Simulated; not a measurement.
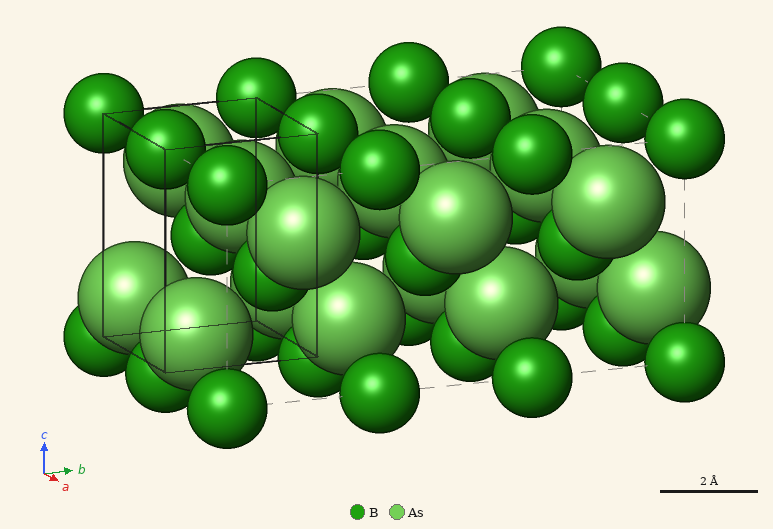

The crystal in a space-filling representation, seen slightly off an axis. 2×3×1 cells are drawn; the solid outline is the conventional unit cell.

BAs, space group Imm2 (No. 44), a = 3.33 Å, b = 3.43 Å, c = 4.78 Å, α = 90.00°, β = 90.00°, γ = 90.00°.

Computational set-up: G0W0 on PBE, plane waves, PAW, a 420 eV plane-wave basis, k-points about 0.38 Å⁻¹ apart, no spin polarisation.

### Metal or not?

A semiconductor with a GW gap of 1.61 eV on the k-mesh; by the Kohn–Sham levels that the GW step starts from, with a gap of 1.02 eV, indirect; the smallest direct gap is 2.93 eV.

The initial geometry was a structure type filled with these elements by a generator (whether the compound takes this form wasn't checked). Earlier steps of the study may have refined or changed the cell and positions. It was run through an electronic-structure code as a DFT input.

The run behind this (2 atoms in its input) needed 76 s on 2 threads (processor not recorded). The command was `dft run input.yaml --threads 2 --pin off --max-ram 2211MiB --backend cpu --events-out ev --progress --plain --runs-dir out`. The program was a development build.
